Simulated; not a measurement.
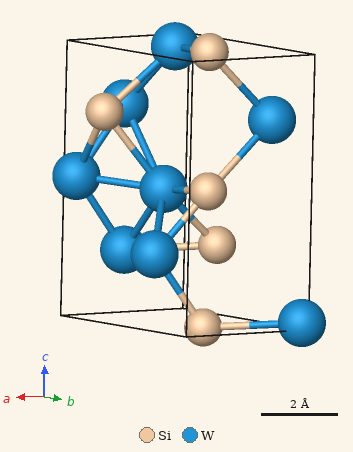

Crystalline SiW$_{2}$ (a generated structure, set up in P1) (coarse preliminary run), before the relaxation. A ball-and-stick model of the cell of the calculation, seen from a free direction.

The calculation used DFT PBE, scalar-relativistic, plane waves, PAW.

Input file:
```yaml
crystal:
  lattice:
    - [-3.7469494956, 0.0500757249, 0.003373969]
    - [0.0061791524, -0.0105306534, -6.7301099771]
    - [0.1001514499, -7.3642958757, -0.0114999908]
  atoms:
    - { symbol: Si, position: [0.9677350591, 0.2786212133, 0.7608020907] }
    - { symbol: Si, position: [1.0275165127, 0.285573634, 0.2537783775] }
    - { symbol: Si, position: [0.5397725396, 0.7003940423, 0.4937466421] }
    - { symbol: Si, position: [0.549353956, 0.6962291024, 0.9995879761] }
    - { symbol: W, position: [0.9210165659, 0.0219170647, 0.5066554113] }
    - { symbol: W, position: [0.0294123864, -0.0251227464, 0.0239364647] }
    - { symbol: W, position: [0.5346329605, 0.0171778664, 0.7597212959] }
    - { symbol: W, position: [0.5243479932, 0.0307384875, 0.2290312422] }
    - { symbol: W, position: [1.0131300141, 0.6847850239, 0.7385673813] }
    - { symbol: W, position: [0.9159478494, 0.6514319149, 0.2711747566] }
    - { symbol: W, position: [0.4525440499, 0.3265240595, 0.9892742849] }
    - { symbol: W, position: [0.5245901131, 0.3317303375, 0.4737240768] }
basis:
  ecutwfc: 420
kpoints:
  mp_grid: { grid: [6, 4, 4] }
hamiltonian:
  xc: pbe
scf:
  occupations: { method: gaussian, width: 0.2 }
  lower_state_search: "off"
output:
  forces: true
  stress: true
  eigenvalues: true
relax:
  adjacent_minimum: "off"
  f_tol: 0.025
  max_steps: 60
  cell: { stress_tol: 0.25 }
```

Command:
```bash
dft run input.yaml --threads 1 --pin off --max-ram 2560MiB --backend cpu --events-out ev --progress --plain --runs-dir out
```

**What does the optimiser find from here?**

After 8 accepted moves (11 points after the start) the energy has fallen by 526 meV per atom. Largest force component: 5.3 eV/Å at the start, 0.0039 eV/Å at the end. Pressure: 13.65 GPa at the start and −0.01 GPa at the end. The line search rejected the trial step at point 7 of the run, counted from 0. At 2 points the geometry stayed and the basis and grid were re-selected for the new cell (energy shift of 0.7 meV per atom at most each time). W5 moves most relative to the cell: 0.39 Å roughly along [3 −1 0]. By element the largest moves are W 0.39 Å, Si 0.23 Å. Cell: a 3.747 → 4.241 Å (+13.2 %), b 6.730 → 6.752 Å (+0.3 %), c 7.365 → 6.332 Å (−14.0 %), α 89.8° → 90.0°, β 91.5° → 90.0°, γ 90.1° → 90.0°. Volume −2.3 %. Near-neighbour distances that change, for instance: W9–W10 3.955 → 3.166 Å, W7–W8 3.908 → 3.166 Å, W5–W6 3.833 → 3.166 Å, W11–W12 3.814 → 3.166 Å. The space group (tolerance 0.01 Å) goes from P1 (No. 1) to Pmmn (No. 59). The run took 6.9 min on 1 thread of Intel(R) Xeon(R) 6975P-C (Granite Rapids), with other jobs on the host, peak memory 0.81 GiB.

History of the run:

```json
{"step": "0", "E − E(0), meV/atom": "0.00", "largest force component, eV/Å": "5.2604", "pressure, GPa": "13.65", "volume, Å³/atom": "15.473", "note": ""}
{"step": "1", "E − E(0), meV/atom": "-300.86", "largest force component, eV/Å": "1.9794", "pressure, GPa": "-3.35", "volume, Å³/atom": "15.830", "note": ""}
{"step": "2", "E − E(0), meV/atom": "-390.49", "largest force component, eV/Å": "0.8342", "pressure, GPa": "2.74", "volume, Å³/atom": "15.184", "note": ""}
{"step": "3", "E − E(0), meV/atom": "-442.94", "largest force component, eV/Å": "1.6038", "pressure, GPa": "5.16", "volume, Å³/atom": "14.972", "note": ""}
{"step": "4", "E − E(0), meV/atom": "-504.44", "largest force component, eV/Å": "0.8145", "pressure, GPa": "2.93", "volume, Å³/atom": "14.992", "note": ""}
{"step": "5", "E − E(0), meV/atom": "-514.19", "largest force component, eV/Å": "0.6006", "pressure, GPa": "2.63", "volume, Å³/atom": "15.006", "note": ""}
{"step": "6", "E − E(0), meV/atom": "-524.51", "largest force component, eV/Å": "0.0559", "pressure, GPa": "0.00", "volume, Å³/atom": "15.108", "note": ""}
{"step": "7", "E − E(0), meV/atom": "-524.20", "largest force component, eV/Å": "0.1365", "pressure, GPa": "-0.18", "volume, Å³/atom": "15.119", "note": "rejected"}
{"step": "8", "E − E(0), meV/atom": "-524.87", "largest force component, eV/Å": "0.0172", "pressure, GPa": "0.07", "volume, Å³/atom": "15.101", "note": ""}
{"step": "9", "E − E(0), meV/atom": "-525.58", "largest force component, eV/Å": "0.0172", "pressure, GPa": "0.12", "volume, Å³/atom": "15.101", "note": "same geometry, new basis"}
{"step": "10", "E − E(0), meV/atom": "-525.59", "largest force component, eV/Å": "0.0040", "pressure, GPa": "-0.01", "volume, Å³/atom": "15.109", "note": ""}
{"step": "11", "E − E(0), meV/atom": "-525.60", "largest force component, eV/Å": "0.0039", "pressure, GPa": "-0.01", "volume, Å³/atom": "15.109", "note": "same geometry, new basis"}
```

The structure at the end:

```
CELL_PARAMETERS angstrom
-4.24099 -0.00831 -0.00028
0.00040 0.00080 -6.75190
0.01241 -6.33184 -0.00075
ATOMIC_POSITIONS crystal
Si 0.00000 0.28958 0.75000
Si 0.00001 0.28958 0.25000
Si 0.49999 0.71042 0.50001
Si 0.49999 0.71042 0.99999
W 0.00000 0.99252 0.50000
W 0.00000 0.99252 0.00000
W 0.50000 0.00748 0.75000
W 0.50000 0.00748 0.25000
W 0.99999 0.65323 0.75000
W 0.99999 0.65323 0.25000
W 0.50001 0.34677 0.00000
W 0.50001 0.34677 0.50000
```

The end point in the same view:

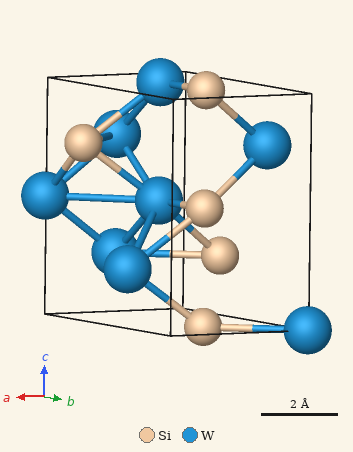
